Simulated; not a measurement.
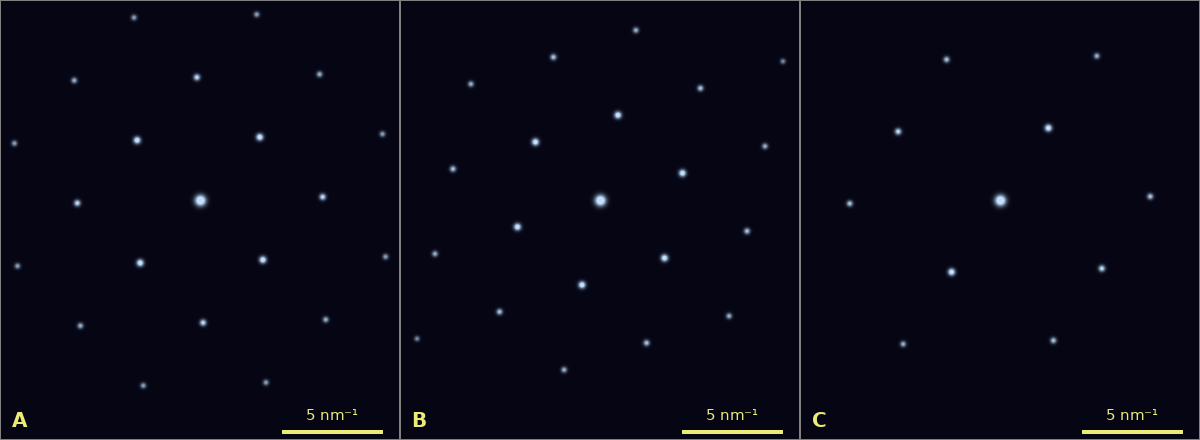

Computed electron diffraction patterns, 120 kV, single scattering only, B = 0.5 Å².

All three come from HfOs, space group Pm-3m (No. 221), a = 3.26 Å. Structure: the input geometry of an electronic-structure calculation (not necessarily at equilibrium).

> Assign the zone axes [001], [110], [111] to A, B and C.

A is [001]: square net of 1 -1 0 at d = 2.30 Å and 1 1 0 at d = 2.30 Å, at 90.0°. B is [111]: hexagonal net of -1 1 0 at d = 2.30 Å and -1 0 1 at d = 2.30 Å, at 60.0°. C is [110]: rectangular net of 1 -1 0 at d = 2.30 Å and 0 0 2 at d = 1.63 Å, at 90.0°.

The PBE single point behind this (2 atoms in its input) took 12 s of wall time on 2 threads (processor not recorded). The program was a development build.
